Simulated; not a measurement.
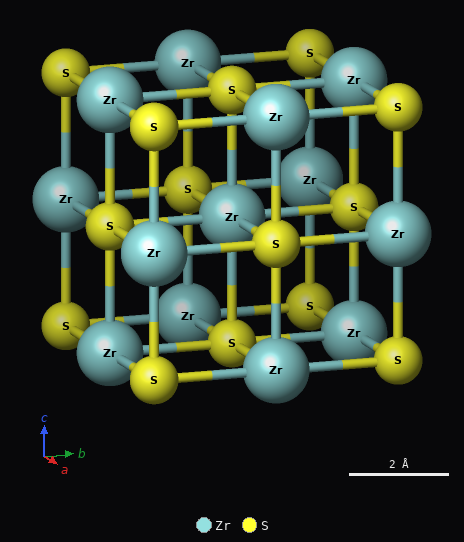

The input geometry (ball-and-stick view of the cell 4 times as large as that of the calculation, set on its symmetry axes, seen slightly off an axis). An atom can appear more than once, as a periodic image. Near neighbours in the periodic cell (some may lie outside the picture): Zr has 6 S at 2.63 Å; S has 6 Zr at 2.63 Å.

# Run report: ZrS, density-of-states calculation

- system: ZrS (Fm-3m, 2 atoms in the cell)
- method: DFT PBE0 form with exact-exchange fraction 0.3, scalar-relativistic, plane waves, PAW, no spin polarisation

The program's output:
```
Warning: output.stress: scf.convergence.dr2_threshold = 1e-7 eV (the SCF's general default) is looser than the 2e-10 eV advised for a printed stress (1e-10 eV for each atom of the cell: 2). What an SCF threshold leaves in a stress goes as its square root, and in the free energy as the threshold itself, and one threshold admits the most on a small cell: of the crystals measured, under no hybrid functional and no lock of the moments, on runs that ended without the residual-converged pass, on stresses that held no estimate of that error, the worst erred by over 100 MPa in a component at 1e-7 eV an atom and by under 5 at 1e-10. Set scf.convergence.dr2_threshold to 2e-10 eV or tighter. The threshold is an SCF's pass mark: one that does not reach it within its budget of iterations ends unconverged, or closes short of it on a stop that the run arms, and scf.convergence.dr2_threshold's page says what that costs each kind of run
Warning: output.stress: scf.exx.energy_threshold = 1e-6 eV is looser than the 2e-8 eV advised for a stress under a hybrid functional (1e-8 eV for each atom of the cell: 2). Every SCF of the exchange loop can meet its threshold on dr2 while the loop round them stops early: no threshold on dr2 bounds what that leaves in the stress. Set scf.exx.energy_threshold to 2e-8 eV or tighter. The threshold is the loop's pass mark: a loop that does not reach it within its budget of cycles ends unconverged, and scf.exx.energy_threshold's page has the law
scf.n_extra_bands = 13 over 9 filled bands (N_el = 18.0): the run solves 22 bands
Engine: dft, aarch64-unknown-linux-gnu
Pseudopotentials: kind: paw
Pseudopotential: Zr, paw, valence charge 12, recommended cutoff 420 eV (normal), Zr.paw
Pseudopotential: S, paw, valence charge 6, recommended cutoff 420 eV (normal), S.paw
Functional definition: unnamed
  parameter a_1 = 0.3
  exchange = (1 - a_1)*pbe_x + a_1*exact_x
  correlation = pbe_c
Crystal: 2 atoms, lattice volume = 36.176 Å³
Basis set: ecut = 420 eV, 725 PW (Γ), exchange–correlation on 50×50×50 points (8 copies of the dense FFT grid, shifted against one another)
Bands: 22, of which v1, the nominal top of the filled ones, is band 9 counted from 1 (8 counted from 0)
Symmetry: 48 space group operations
Space group: Fm-3m (ITA 225), of the structure as read, at distance tolerance 3.3e-5 Å
k-points: 16 of 216
Non-local potential: Zr, projectors of the file, l = 0: 3, l = 1: 2, l = 2: 2, l = 3: 2
Non-local potential: S, projectors of the file, l = 0: 2, l = 1: 2, l = 2: 2
PAW form: soft (Blöchl's): semilocal exchange-correlation on the pseudo side does not see the compensation charge
PAW frozen core: Zr, regenerated for the run's functional, and the local potential with it (the file was generated under x = pbe(κ = 0.804, μ = 0.2195149727645171), c = pbe(β = 0.06672455060314922))
PAW frozen core: S, regenerated for the run's functional, and the local potential with it (the file was generated under x = pbe(κ = 0.804, μ = 0.2195149727645171), c = pbe(β = 0.06672455060314922))
PAW one-centre angular grid: Zr, 590 points (default); XC on 64 Gauss nodes
PAW one-centre angular grid: S, 110 points (default); XC on 64 Gauss nodes
Initial density: superposition of atomic densities (neutral atoms: chi_scale 0, normalization atom), corrected by the library's trained network
Initial wavefunctions: pseudopotential atomic-orbital guess
Functional: x = pbe(κ = 0.804, μ = 0.2195149727645171), c = pbe(β = 0.06672455060314922), warm-up for x = 0.7 pbe(κ = 0.804, μ = 0.2195149727645171) + 0.3 exact, c = pbe(β = 0.06672455060314922)
SCF iter   1: F=—  HF=-5088.638984 eV  |F-HF|=—  |Δ(HF+E_count)|=         —  Δρ=3.29e-3  dr2=4.27e-3  ethr=1.77e-3  ⟨swp⟩=8.6  Hψ=1699  notcnv=0
preconditioner: auto → Kerker (q_TF=auto, 2.429 Å⁻¹)  [metal: Δε(μ)=0.048 eV  Ē_g=15.257 eV  σ=0.050 eV  W_gap=0.42  n_scr=14 (ndim 8)  ℏωp=19.5 eV  f_vac=0.000  D(μ)=3.93/eV (n_scr^D=58)]
SCF iter   2: F=—  HF=-5088.637508 eV  |F-HF|=—  |Δ(HF+E_count)|=   1.48e-3  Δρ=1.79e-3  dr2=1.24e-3  ethr=2.37e-5  ⟨swp⟩=3.2  Hψ=628  notcnv=0  defer=8
iter 3 solved again at ethr=2.43e-7 eV; its pass at ethr=6.88e-6 eV (dr2=4.38e-5 eV) is discarded
SCF iter   3: F=—  HF=-5088.637344 eV  |F-HF|=—  |Δ(HF+E_count)|=   1.64e-4  Δρ=3.53e-4  dr2=4.46e-5  ethr=2.43e-7  ⟨swp⟩=3.1  Hψ=1147  notcnv=0  defer=1
SCF iter   4: F=—  HF=-5088.637343 eV  |F-HF|=—  |Δ(HF+E_count)|=   1.44e-6  Δρ=6.73e-5  dr2=1.53e-6  ethr=2.43e-7  ⟨swp⟩=2.1  Hψ=508  notcnv=0  defer=1
SCF iter   5: F=—  HF=-5088.637343 eV  |F-HF|=—  |Δ(HF+E_count)|=   5.84e-7  Δρ=2.15e-5  dr2=1.13e-7  ethr=8.49e-9  ⟨swp⟩=2.9  Hψ=537  notcnv=0  defer=1
SCF iter   6: F=—  HF=-5088.637343 eV  |F-HF|=—  |Δ(HF+E_count)|=   6.42e-8  Δρ=3.64e-6  dr2=4.33e-9  ethr=6.27e-10  ⟨swp⟩=2.9  Hψ=532  notcnv=0  defer=1
SCF iter   7: F=-5088.637343 eV  HF=-5088.637343 eV  |F-HF|=6.00e-11  |Δ(HF+E_count)|=  7.38e-10  Δρ=5.79e-7  dr2=7.29e-11  ethr=2.41e-11  ⟨swp⟩=3.0  Hψ=553  notcnv=0  defer=1
SCF 1 converged in 7 iterations: F = -5088.637343 eV  dr2 = 7.29e-11
  greatest PAW one-centre occupation: 0.995 electrons in one spin orbital (limit 2), on the Zr atom at site 0 (counted from 0), in its partial waves of l = 0
Initial density: handed on by an earlier stage of this run
Initial wavefunctions: those handed on with the density
Functional: x = 0.7 pbe(κ = 0.804, μ = 0.2195149727645171) + 0.3 exact, c = pbe(β = 0.06672455060314922)
Frozen-core exchange: fock
iter 1 solved again at ethr=3.21e-4 eV; its pass at ethr=1.00e-1 eV (dr2=5.78e-2 eV) is discarded
SCF iter   1: F=—  HF=-5091.860328 eV  |F-HF|=—  |Δ(HF+E_count)|=         —  Δρ=9.63e-3  dr2=6.24e-2  ethr=3.21e-4  ⟨swp⟩=4.4  Hψ=1536  notcnv=0
preconditioner: auto → none  [insulator: Δε(μ)=0.124 eV  Ē_g=18.149 eV  σ=0.050 eV  W_gap=0.58  n_scr=14 (ndim 8)  ℏωp=19.5 eV  f_vac=0.000  D(μ)=2.46/eV (n_scr^D=26)]
SCF iter   2: F=—  HF=-5091.836573 eV  |F-HF|=—  |Δ(HF+E_count)|=   2.38e-2  Δρ=3.15e-3  dr2=5.29e-3  ethr=3.21e-4  ⟨swp⟩=3.1  Hψ=889  notcnv=0
SCF iter   3: F=—  HF=-5091.835171 eV  |F-HF|=—  |Δ(HF+E_count)|=   1.40e-3  Δρ=1.12e-3  dr2=2.04e-3  ethr=2.09e-5  ⟨swp⟩=2.7  Hψ=545  notcnv=0
SCF iter   4: F=—  HF=-5091.835053 eV  |F-HF|=—  |Δ(HF+E_count)|=   1.18e-4  Δρ=3.61e-4  dr2=1.70e-3  ethr=1.70e-6  ⟨swp⟩=2.7  Hψ=537  notcnv=0
SCF iter   5: F=—  HF=-5091.835043 eV  |F-HF|=—  |Δ(HF+E_count)|=   9.40e-6  Δρ=5.39e-5  dr2=1.66e-3  ethr=1.39e-7  ⟨swp⟩=2.9  Hψ=569  notcnv=0
SCF iter   6: F=-5091.835043 eV  HF=-5091.835043 eV  |F-HF|=3.07e-7  |Δ(HF+E_count)|=   1.40e-7  Δρ=2.80e-6  dr2=6.91e-10  ethr=3.00e-9  ⟨swp⟩=3.9  Hψ=884  notcnv=0  defer=1
SCF 2 converged in 6 iterations: F = -5091.835043 eV  dr2 = 6.91e-10
  greatest PAW one-centre occupation: 0.992 electrons in one spin orbital (limit 2), on the Zr atom at site 0 (counted from 0), in its partial waves of l = 0
hybrid outer 1: dexx = +1.055e-2 eV, tail = 4.14e-3 eV
Frozen-core exchange: fock
SCF iter   1: F=—  HF=-5091.847025 eV  |F-HF|=—  |Δ(HF+E_count)|=         —  Δρ=1.07e-3  dr2=7.97e-4  ethr=1.15e-4  ⟨swp⟩=3.4  Hψ=729  notcnv=0
preconditioner: auto → none  [insulator: Δε(μ)=0.292 eV  Ē_g=18.090 eV  σ=0.050 eV  W_gap=0.58  n_scr=14 (ndim 8)  ℏωp=19.5 eV  f_vac=0.000  D(μ)=2.45/eV (n_scr^D=26)]
SCF iter   2: F=—  HF=-5091.846733 eV  |F-HF|=—  |Δ(HF+E_count)|=   2.93e-4  Δρ=1.80e-4  dr2=4.60e-5  ethr=4.02e-6  ⟨swp⟩=2.2  Hψ=506  notcnv=0
SCF iter   3: F=—  HF=-5091.846732 eV  |F-HF|=—  |Δ(HF+E_count)|=   1.10e-6  Δρ=2.39e-5  dr2=3.98e-5  ethr=3.14e-8  ⟨swp⟩=3.3  Hψ=749  notcnv=0
SCF iter   4: F=-5091.846926 eV  HF=-5091.846938 eV  |F-HF|=1.13e-5  |Δ(HF+E_count)|=   2.06e-4  Δρ=1.64e-4  dr2=1.62e-5  ethr=8.57e-10  ⟨swp⟩=5.1  Hψ=1140  notcnv=0
SCF 3 stopped early in 4 iterations: F = -5091.846926 eV  dr2 = 1.62e-5
hybrid outer 2: dexx = +2.440e-4 eV, tail = 3.64e-5 eV, Δε = 7.85e-2 eV (about 9.47e-3 eV left of the loop's levels)
Frozen-core exchange: fock
SCF iter   1: F=—  HF=-5091.846703 eV  |F-HF|=—  |Δ(HF+E_count)|=         —  Δρ=3.55e-5  dr2=9.69e-6  ethr=9.12e-7  ⟨swp⟩=3.7  Hψ=739  notcnv=0
preconditioner: auto → none  [insulator: Δε(μ)=0.291 eV  Ē_g=18.082 eV  σ=0.050 eV  W_gap=0.58  n_scr=14 (ndim 8)  ℏωp=19.5 eV  f_vac=0.000  D(μ)=2.45/eV (n_scr^D=26)]
SCF iter   2: F=—  HF=-5091.846703 eV  |F-HF|=—  |Δ(HF+E_count)|=   1.98e-7  Δρ=1.00e-5  dr2=9.10e-6  ethr=3.38e-9  ⟨swp⟩=2.8  Hψ=533  notcnv=0
SCF iter   3: F=—  HF=-5091.846933 eV  |F-HF|=—  |Δ(HF+E_count)|=   2.30e-4  Δρ=1.35e-5  dr2=8.08e-8  ethr=8.76e-11  ⟨swp⟩=4.7  Hψ=941  notcnv=0  defer=3
SCF iter   4: F=—  HF=-5091.846933 eV  |F-HF|=—  |Δ(HF+E_count)|=   1.80e-8  Δρ=2.36e-6  dr2=3.81e-8  ethr=8.76e-11  ⟨swp⟩=3.0  Hψ=596  notcnv=0
SCF iter   5: F=—  HF=-5091.846933 eV  |F-HF|=—  |Δ(HF+E_count)|=  5.64e-10  Δρ=3.38e-7  dr2=3.71e-8  ethr=6.78e-12  ⟨swp⟩=3.0  Hψ=663  notcnv=0
SCF iter   6: F=-5091.846934 eV  HF=-5091.846934 eV  |F-HF|=6.06e-10  |Δ(HF+E_count)|=   3.95e-7  Δρ=2.21e-6  dr2=1.60e-9  ethr=1.00e-12  ⟨swp⟩=4.3  Hψ=784  notcnv=0
SCF 4 converged in 6 iterations: F = -5091.846934 eV  dr2 = 1.60e-9
  Residual-converged pass: ⟨swp⟩=1.9  Hψ=402  notcnv=0  max |occ|·‖R‖ = 2.4e-6 eV (tolerance 2.4e-6 eV)  dr2=1.60e-9  dr2_onsite=5.79e-11  max |Δocc| = 5.9e-23
```

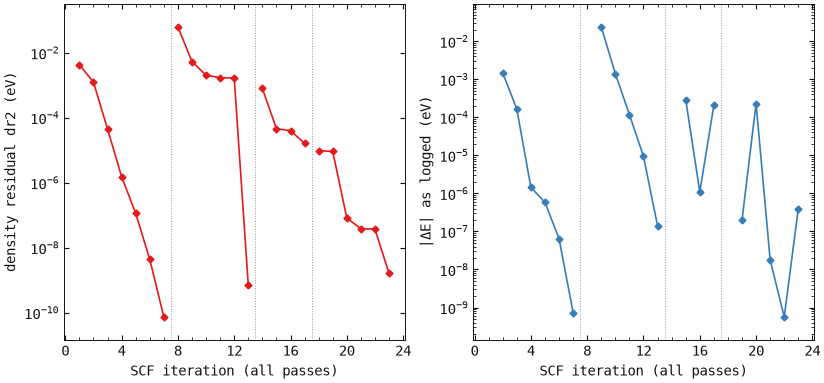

Convergence of the self-consistent field: density residual dr2 and size of the energy change against the SCF iteration. The run starts with a semilocal functional; after that each stretch between dotted lines is one SCF of the hybrid functional between two exact rebuilds of the exchange operator by the outer loop. Early passes are stopped at a loose threshold. The passes take 7, 6, 4 and 6 iterations.

```
hybrid outer 3: dexx = +3.552e-7 eV, tail = 3.83e-9 eV, Δε = 5.99e-3 eV (about 1.49e-4 eV left of the loop's levels)
hybrid SCF converged: 3 outer / 16 inner (+7 warm-up), last move |dexx| = 3.55e-7 eV, tail = 3.83e-9 eV
Stability not checked: this state was not tested for a lower state beside it, because the functional holds exact exchange (a hybrid, or Hartree-Fock), whose exchange loop this test does not read (fock_operator; see scf.lower_state_search)
Free energy (F): -5091.846934 eV
Frozen-core exchange: fock
Harris-Foulkes:  -5091.846934 eV  (|F-HF|=6.06e-10)
Internal energy: -5091.843868 eV  (E = F + TS)
E sigma→0 (E₀):  -5091.845401 eV
Entropy (-TS):   -0.003066 eV (-1.533 meV/atom)
Fermi energy:    14.905967 eV
--- Per-component energies (eV) ---
  E_band       = -117.730440
  E_kinetic    = 442.525929
  E_local      = -691.752524  (includes V_loc(G=0)·N_el)
  E_nonlocal   = 105.911546
  E_hartree    = 216.380716
  E_xc         = -189.347564
  E_vxc        = -204.530484  (∫ρ·V_xc dr)
  E_exx        = -60.140838  (= α·E_x^exact, valence–valence)
  E_paw        = -3567.879347  (= ΣΔE_a)
  E_vpaw       = -82.364962  (= ΣTr[D̂ρ^β])
  E_aug_tail   = 0.000026  (compensation charges beyond the density's cutoff)
  E_ewald      = -1346.979234
  E_core_change = -0.562578  (= ΣΔE_core)
  E_smearing   = -0.003066  (= −TS)
  E_closure    = 0.000000  (closes the sum)
  Σ components = -5091.846934   (vs F -5091.846934, Δ=0.00e0)
--- Forces (eV/Å), atoms counted from 1 ---
  atom   1  Zr     0.00000000    -0.00000000     0.00000000
  atom   2  S     -0.00000000    -0.00000000    -0.00000000
  max |Σ_I F_I| component: 4.19e-29 eV/Å
--- Stress (GPa, compression-positive) ---
       -5.237501      -0.000000      -0.000000
       -0.000000      -5.237501      -0.000000
       -0.000000       0.000000      -5.237501
  P = ⅓ Tr σ = -5.2375 GPa (-52.375 kbar)
--- Band table (eV; the first three rows and the last of 16) ---
  k-point 0: bands = ["-40.4184", "-16.6939", "-16.6939", "-16.6939", "-4.0434", "9.9282", "9.9282", "9.9282", "12.7749", "12.7749", "12.7749", "14.1402", "14.1402", "17.4822", "22.6755", "28.5389", "28.5389", "28.5389", "32.7300", "32.7300", "32.7300", "33.2042"]
  k-point 1: bands = ["-40.4105", "-16.8071", "-16.7033", "-16.7033", "-3.6597", "8.1230", "8.8362", "8.8362", "13.4440", "13.5595", "13.5595", "16.2726", "16.2726", "18.9329", "23.7685", "26.7993", "27.0560", "27.0560", "30.5289", "30.5289", "33.6787", "35.4715"]
  k-point 2: bands = ["-40.3941", "-17.0238", "-16.7184", "-16.7184", "-2.7918", "5.7746", "7.6224", "7.6224", "14.6217", "15.7004", "15.7004", "19.3654", "19.3654", "19.7324", "23.8932", "23.8932", "24.3869", "28.3516", "28.3516", "28.8015", "33.9813", "35.3597"]
  k-point 15: bands = ["-40.3745", "-16.9851", "-16.8809", "-16.8386", "-2.8136", "6.8536", "7.3601", "7.5628", "12.6892", "16.7779", "17.2349", "18.1586", "18.4327", "21.4654", "23.6698", "25.2027", "26.7711", "27.8342", "28.3211", "29.2917", "32.6276", "34.3399"]
--- Löwdin populations: 2 sites ---
  site symbol       q [e]
     0     Zr     11.6112
     1      S      6.2178
  spilling = 0.009499 (of n_electrons = 18.000000)
```

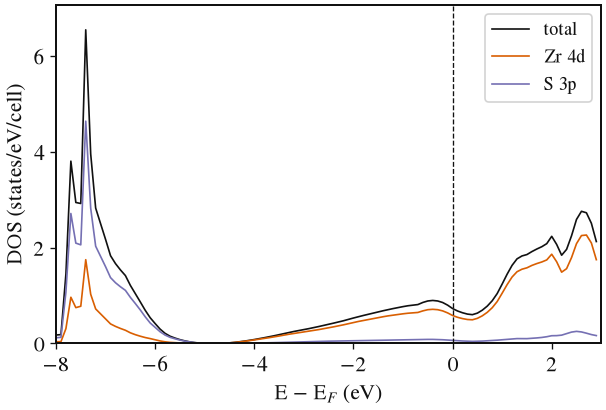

Density of states (projected on Löwdin-orthogonalised atomic shells), with energies from the Fermi level. There are states at the Fermi level: a metal at this level of theory.

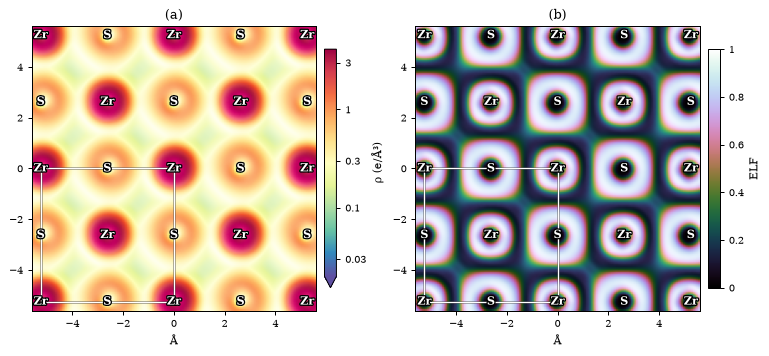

(a) valence charge density (pseudo); (b) ELF on the (001) plane of the conventional cell. Zr–S (2.63 Å): the density is about 0.33 e/Å³ at the midpoint; the ELF is about 0.25 at the midpoint (a polar contact without a shared pair, in a metal). Away from the nuclei the density in this plane falls to 0.13 e/Å³ at its lowest. The strong features right at Zr lie inside the PAW spheres (semicore, d or f shells) and say nothing about bonding. In a PAW calculation such maps are meaningful between the atoms, not at the nuclei.

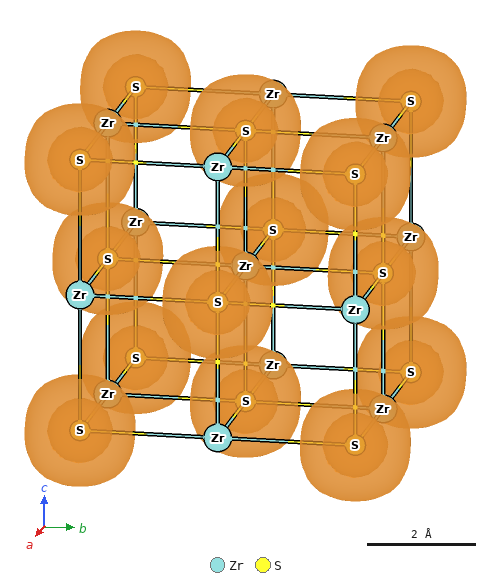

Isosurface of the ELF at 0.75 (orange), seen slightly off an axis. Core shells and regions of very low density are left out. Sticks mark near contacts. The outline is the cell set on symmetry axes. Along the contacts the grid gives the following. Zr–S (2.63 Å): the ELF is about 0.25 at the midpoint; a polar contact without a shared pair, in a metal.

The run was set up as follows.

Input file:
```yaml
crystal:
  lattice:
    - [0.0, 2.6250004535, 2.6250004535]
    - [2.6250004535, 0.0, 2.6250004535]
    - [2.6250004535, 2.6250004535, 0.0]
  atoms:
    - { symbol: Zr, position: [0.5, 0.5, 0.5] }
    - { symbol: S, position: [0.0, 0.0, 0.0] }
basis:
  ecutwfc: 420
  ecutrho_ratio: 4
kpoints:
  mp_grid: { grid: [6, 6, 6] }
hamiltonian:
  xc: { exchange: pbe, correlation: pbe, exx: { coeff: 0.3 } }
scf:
  occupations: { method: gaussian, width: 0.05 }
  n_extra_bands: 13
output:
  forces: true
  stress: true
  eigenvalues: true
  populations: true
  dos: { projected: true, de: 0.02 }
  write_density: true
  write_potential: true
  elf: true
  volumetric_format: npy
```

Launched with:
```bash
dft run input.yaml --threads 4 --pin off --max-ram 8192MiB --backend cpu --events-out ev --progress --plain --runs-dir out
```

Summary:

| quantity | value |
| --- | --- |
| outcome | converged |
| space group (tolerance 0.01 Å) | Fm-3m (225) |
| electrons treated | 18 |
| free energy | −5091.8469 eV |
| Fermi energy | 14.906 eV |
| gap on the k-point mesh | none (metallic) |
| pressure | −5.24 GPa |
| largest force (length of the vector) | under 0.001 eV/Å |
| hardware | 4 threads of Arm Neoverse V1, 24 GiB of memory available, shared host |
| wall time | 11 s (CPU time 38 s) |
| peak memory | 1.1 GiB |

Notes:

Warnings of the run: the exchange loop's threshold is looser than advised for the stress; the SCF threshold is looser than advised for the printed stress. The cell is under a tension of 5.2 GPa at this level, so it is not at its volume of zero pressure.
